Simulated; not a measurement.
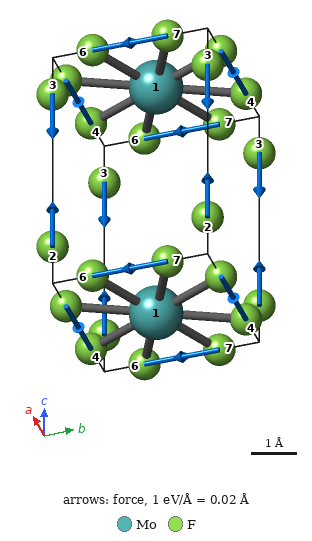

Starting geometry of solid MoF$_{6}$ (a generated structure, set up in P4/mmm) (coarse preliminary run) with the computed forces as blue arrows. The picture is a ball-and-stick view of the cell of the calculation, seen from a free direction.

Method: DFT PBE, scalar-relativistic, plane waves, PAW. Settings: plane-wave cutoff 420 eV; k-point mesh 6 × 6 × 4; occupations gaussian; smearing width 0.1 eV; collinear spin; cell and atoms relaxed; force threshold 0.04 eV/Å; at most 70 steps.

> Is this structure relaxed? If not, where do the atoms go?

It isn't relaxed: the largest force vector, on F atoms, is 62.47 eV/Å. The final displacements follow the starting forces only in part (cosine between the two patterns 0.75). After 19 accepted moves (24 points after the start) the energy has fallen by 63.413 eV per cell of the calculation. The largest force component goes from 62 to 0.005 eV/Å. Pressure: 254.03 GPa at the start and 0.08 GPa at the end. The line search rejected the trial step at point 9 of the run, counted from 0. The SCF was repeated 4 times at an unchanged geometry on a basis and grid sized afresh for the cell, which shifted the energy by 1.376 eV per cell of the calculation at most. The largest moves relative to the cell, 1.51 Å, are those of F atoms. Mo stays in place. The volume changes by +71.4 %, with a = b 3.713 → 4.722 Å (+27.2 %), c 6.238 → 6.610 Å (+6.0 %). Among the contacts that change: F–F 4.211 → 1.434 Å, F–F 1.396 → 2.955 Å, F–F 1.358 → 2.018 Å, F–Mo 2.061 → 2.539 Å. Bond angles that change, for instance: Mo–F–Mo 128.5° → 136.8°. The space group stays P4/mmm (No. 123). The run may lie on a higher electronic state than the lowest, so the end point isn't shown to be the ground-state structure. Cost: 7.7 min on 1 thread of Intel(R) Xeon(R) Processor @ 2.70GHz, with other jobs on the host, peak memory 0.57 GiB.
